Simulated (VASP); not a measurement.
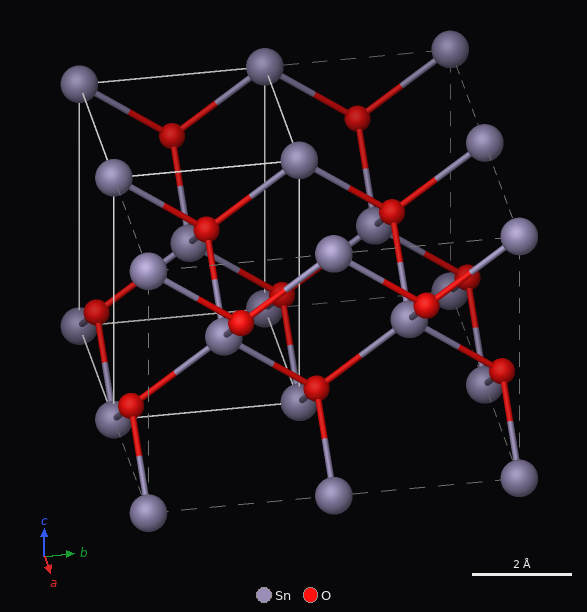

An orthographic ball-and-stick view of the structure, from a general direction. A 2×2×1 array of cells is drawn; the conventional unit cell has the solid edges.

SnO, space group I-4m2 (No. 119), a = 3.83 Å, b = 3.83 Å, c = 5.69 Å, α = 90.00°, β = 90.00°, γ = 90.00°.

Method: VASP 6.6.1, DFT, PBE, plane waves, PAW; a 520 eV plane-wave basis, k-points about 0.25 Å⁻¹ apart, Fermi-Dirac smearing of 0.02 eV.

Question: How large a gap does the method give, if there is one?

Answer: No gap: in this calculation bands cross the Fermi level.

Question: State the hydrostatic pressure.

Answer: The computed pressure is -0.8 GPa (stretched: it would shrink).

The structure was taken from a structure type filled with these elements by a generator (whether the compound takes this form wasn't checked). The cell was then strained or its atoms displaced on purpose. VASP was used for an electronic-structure calculation on it.

Run time: the PBE single point behind this (2 atoms in its input) took 55 s on one MPI rank of Intel Xeon Platinum 8488C. The command was `mpirun -np 1 vasp_std`. The host was shared with other jobs.
